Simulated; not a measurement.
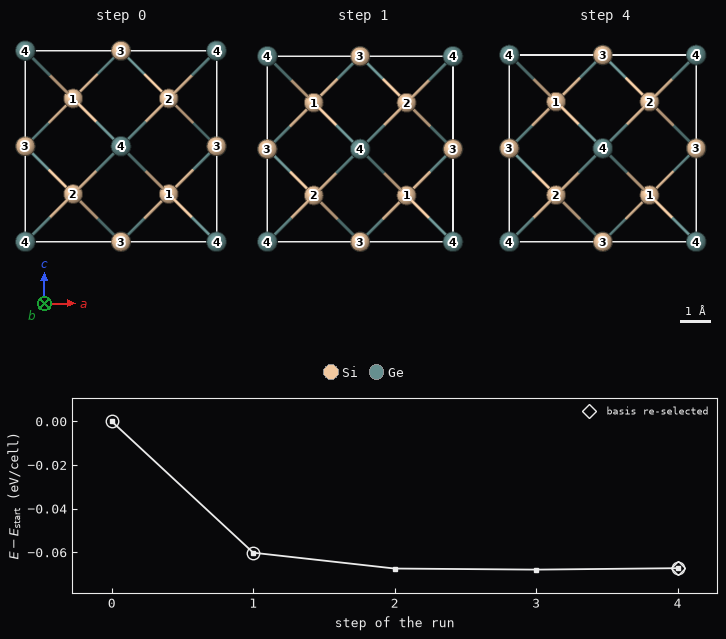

Frames of a relaxation of crystalline Si3Ge (a generated structure, set up in Fm-3m) (coarse preliminary run), marked on the history of the run. A ball-and-stick model of the conventional cell (4 times the calculation's cell), seen along the b axis. Lengths and directions refer to the drawn axes.

Method: DFT PBE, scalar-relativistic, plane waves, PAW. Settings: plane-wave cutoff 420 eV; k-point mesh 4 × 4 × 4; occupations gaussian; smearing width 0.1 eV; no spin polarisation; cell and atoms relaxed; force threshold 0.04 eV/Å; at most 70 steps.

Q: Describe the path.

A: No atom moves by more than 0.005 Å relative to the cell. Cell: a = b = c 6.492 → 6.345 Å (−2.3 %). Volume −6.6 %. Among the contacts that change: Si1–Ge4 2.811 → 2.748 Å. The space group stays Fm-3m (No. 225). After 3 accepted moves (4 points after the start) the energy has fallen by 67.2 meV per cell of the calculation. All forces vanish by symmetry, so only the cell relaxes. Pressure: −4.78 GPa at the start and −0.01 GPa at the end. The SCF was repeated once at an unchanged geometry on a basis and grid sized afresh for the cell, which shifted the energy by 0.7 meV per cell of the calculation at most. Cost: 5.4 s on 1 thread of Arm Neoverse V1 (shared host), peak memory 0.31 GiB. Energy changes below include the shifts from bases selected anew. From step 0 to 1: volume −8.5 %, energy −60.1 meV per cell of the calculation. From step 1 to 4: volume +2.1 %, energy −7.1 meV per cell of the calculation.
